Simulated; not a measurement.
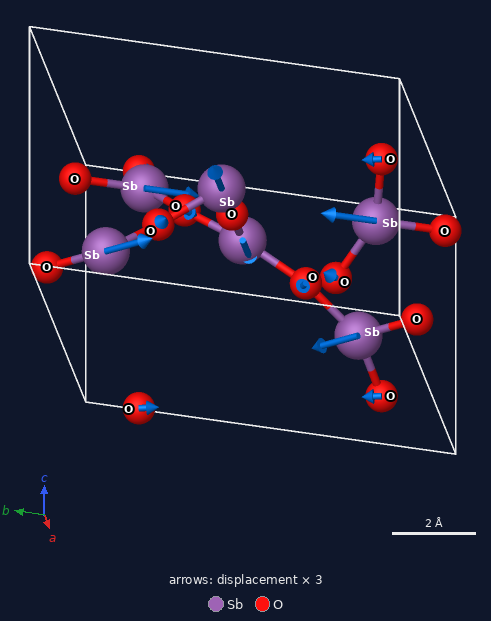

This is a relaxation of crystalline Sb₂O₃ (a generated structure, set up in P6_422) (coarse preliminary run). The starting structure is drawn; blue arrows show the displacements (the part carried along by the change of the cell is left out), 3 times their true length.

A ball-and-stick model of the cell of the calculation (origin shifted), seen from a free direction.

These are results of an electronic-structure code, DFT PBE, scalar-relativistic, plane waves, PAW, not measurements.

The input:
```yaml
crystal:
  lattice:
    - [9.61772513, 0.0, 0.0]
    - [-4.80886256, 8.32919429, 0.0]
    - [0.0, 0.0, 6.10292707]
  atoms:
    - { symbol: Sb, position: [0.31277466, 0.0, 0.5] }
    - { symbol: Sb, position: [0.0, 0.31277466, 0.83333333] }
    - { symbol: Sb, position: [0.68722534, 0.68722534, 0.16666667] }
    - { symbol: Sb, position: [0.68722534, 0.0, 0.5] }
    - { symbol: Sb, position: [0.0, 0.68722534, 0.83333333] }
    - { symbol: Sb, position: [0.31277466, 0.31277466, 0.16666667] }
    - { symbol: O, position: [0.5, 0.0, 0.5] }
    - { symbol: O, position: [0.17739777, 0.82260223, 0.66666667] }
    - { symbol: O, position: [0.35479553, 0.17739777, 0.33333333] }
    - { symbol: O, position: [0.82260223, 0.17739777, 0.66666667] }
    - { symbol: O, position: [0.0, 0.5, 0.83333333] }
    - { symbol: O, position: [0.17739777, 0.35479553, 0.0] }
    - { symbol: O, position: [0.64520447, 0.82260223, 0.33333333] }
    - { symbol: O, position: [0.82260223, 0.64520447, 0.0] }
    - { symbol: O, position: [0.5, 0.5, 0.16666667] }
basis:
  ecutwfc: 420
kpoints:
  mp_grid: { grid: [3, 3, 4] }
hamiltonian:
  xc: pbe
scf:
  occupations: { method: gaussian, width: 0.1 }
  lower_state_search: "off"
output:
  forces: true
  stress: true
  eigenvalues: true
relax:
  adjacent_minimum: "off"
  f_tol: 0.04
  max_steps: 70
  cell: { stress_tol: 0.4 }
```

Launched with:
```bash
dft run input.yaml --threads 1 --pin off --max-ram 2560MiB --backend cpu --events-out ev --progress --plain --runs-dir out
```

Q: Which element moves most?

A: Antimony: up to 0.48 Å, against 0.16 Å for oxygen.

Q: What happened in the run?

A: Over 27 accepted moves (34 points after the start) the energy falls by 643 meV per atom. Largest force component: 2.7 eV/Å at the start, 0.0056 eV/Å at the end. The pressure goes from 19.07 to 0.00 GPa. The line search rejected the trial step at point 5 of the run, counted from 0. At 6 points the geometry stayed and the basis and grid were re-selected for the new cell (energy shift of 18.7 meV per atom at most each time). The largest moves relative to the cell, 0.48 Å, are those of Sb1, Sb2, Sb3, Sb4, Sb5 and Sb6. Sb4 goes along +a. Largest moves by element: Sb 0.48 Å, O 0.16 Å. Cell: a = b 9.618 → 7.839 Å (−18.5 %), c 6.103 → 10.410 Å (+70.6 %). Volume +13.3 %. Near-neighbour distances that change, for instance: Sb1–O8 1.849 → 2.066 Å, Sb1–O7 1.801 → 1.948 Å. Bond angles that change, for instance: O9–Sb6–O12 151.9° → 178.4°, O9–Sb6–O15 104.1° → 90.8°, Sb1–O9–Sb6 158.2° → 149.9°. The space group stays P6_422 (No. 181). Cost: 21 min on 1 thread of Intel(R) Xeon(R) Platinum 8375C CPU @ 2.90GHz (Ice Lake), with other jobs on the host, peak memory 1 GiB.
